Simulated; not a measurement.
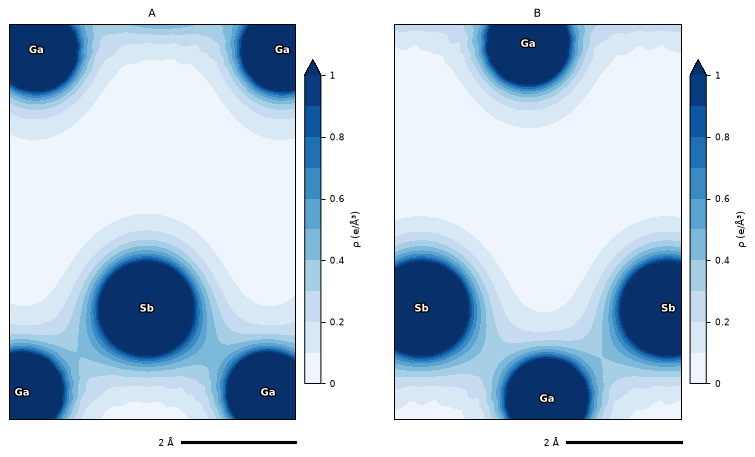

GaSb. The valence charge density (pseudo) of two cells that differ in size and shape, on the (101̄) plane of each (indices in the axes of the calculation cell), at one length scale and on one colour scale: B has 30.6 Å³ an atom and A 27.5.

These are results of an electronic-structure code, DFT, PBE, plane waves, PAW, not measurements.

The density is the valence pseudo-density of a PAW calculation; it isn't the true density close to the nuclei.

The larger cell:

```
Ga Sb
1.0
    -0.11661    3.07190    3.07190
     3.07190   -0.11661    3.07190
     3.07190    3.07190   -0.11661
Ga Sb
1 1
Direct
  0.99748 0.99748 0.99748
  0.25252 0.25252 0.25252
```

The smaller cell: a = 4.333 Å, b = 4.333 Å, c = 4.333 Å, α = 58.06°, β = 58.06°, γ = 58.06°.

> What does the compression do to the bonding and the properties?

From the larger cell to the smaller, the shortest Ga–Sb contact goes from 2.66 to 2.60 Å, and the density at its midpoint from 0.41 to 0.45 e/Å³; the pressure goes from −0.8 to 4.8 GPa.

Timing: of two timed runs behind this (PBE single point; inputs of 2 atoms), the shorter took 3 s of wall time and the longer 3.2 s, on 2 threads of AMD EPYC 7R13 (Zen 3). The hosts were shared with other jobs. The program was a development build.
